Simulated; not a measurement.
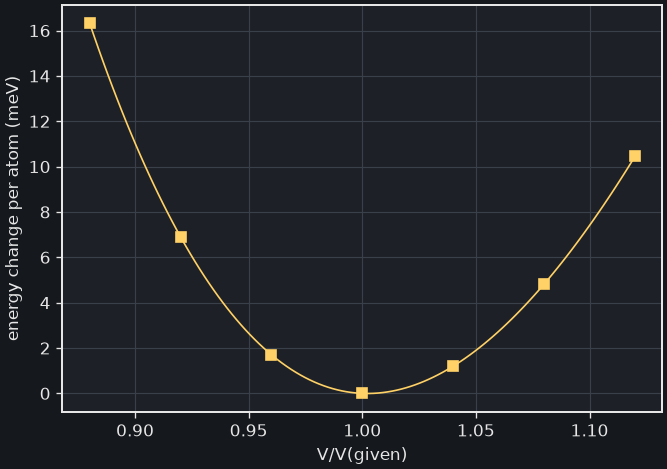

The picture above shows the energy change per atom against V/V(given).

Calculation: plane-wave DFT, scalar-relativistic PAW made under PBE with cores redone for the functional, no dispersion; the given relaxed cell is scaled uniformly, energy at zero smearing counts from the unscaled cell, pressure at the given Fermi-Dirac smearing is positive in compression. Level: r2SCAN, no spin polarisation.

Q: For which of these solids was it computed?
A. Hf, P6/mmm (No. 191), 22.1 Å³/atom
B. Ga, P6_3/mmc (No. 194), 17.9 Å³/atom
C. Na, P6_3/mmc (No. 194), 37.7 Å³/atom

A: C, Na: energy change per atom from 0.00 meV to 16.33 meV, V0 37.79 Å³/atom, B0 7.63 GPa. The others give: Hf, energy change per atom from 0 meV to 133 meV, V0 22.05 Å³/atom, B0 112 GPa; Ga, energy change per atom from 0.00 meV to 61.84 meV, V0 17.96 Å³/atom, B0 57.1 GPa.

Time and hardware: 21 timed runs behind this (r2SCAN equation of state; inputs of 2 to 4 atoms) took 9.3 to 44 s of wall time each (median 24 s), on one thread of Intel Xeon Platinum 8259CL (Skylake/Cascade Lake). The hosts were shared, so the times are rough. The program was a development build.
